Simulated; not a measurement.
Take the following structure.

```
Nd Sb
1.0
     6.41897    0.00000    0.00000
     0.00000    6.41897    0.00000
     0.00000    0.00000    6.41897
Nd Sb
4 4
Direct
  0.50000 0.00000 0.00000
  0.50000 0.50000 0.50000
  0.00000 0.00000 0.50000
  0.00000 0.50000 0.00000
  0.00000 0.00000 0.00000
  0.00000 0.50000 0.50000
  0.50000 0.00000 0.50000
  0.50000 0.50000 0.00000
```

Summarise the structure in words.

Answer. The solid is NdSb. The structure has Fm-3m (No. 225) symmetry and a face-centred cubic lattice. Its structure type: rock salt (NaCl type). Content of the cell: 4 Nd, 4 Sb (Z = 4). The coordination shell of Nd holds six Sb in an octahedral arrangement at 3.21 Å. The neighbours of Sb are six Nd in an octahedral arrangement at 3.21 Å. The bonds build a three-dimensional framework.

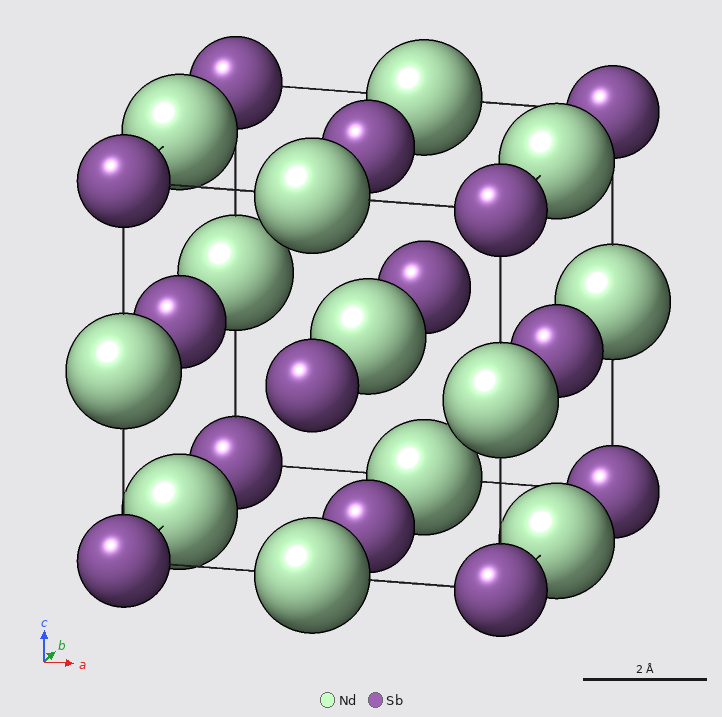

Figure: spheres-only view slightly off an axis. Thin lines show the conventional unit cell, with boundary atoms drawn in all their periodic places. Colours: neodymium light green, antimony purple.

The structure comes from a structure type known for this compound. The cell was then set to another volume. The program was used for an electronic-structure calculation on it.

Cost: the PBE single point with spin-orbit coupling behind this (2 atoms in its input) needed 56 s of wall time on 4 threads of Arm Neoverse V2, with a peak memory of 0.99 GiB. The command was `dft run input.yaml --threads 4 --pin off --max-ram 7168MiB --backend cpu --events-out ev --progress --plain --runs-dir out`. The host was shared with other jobs. The program was a development build.
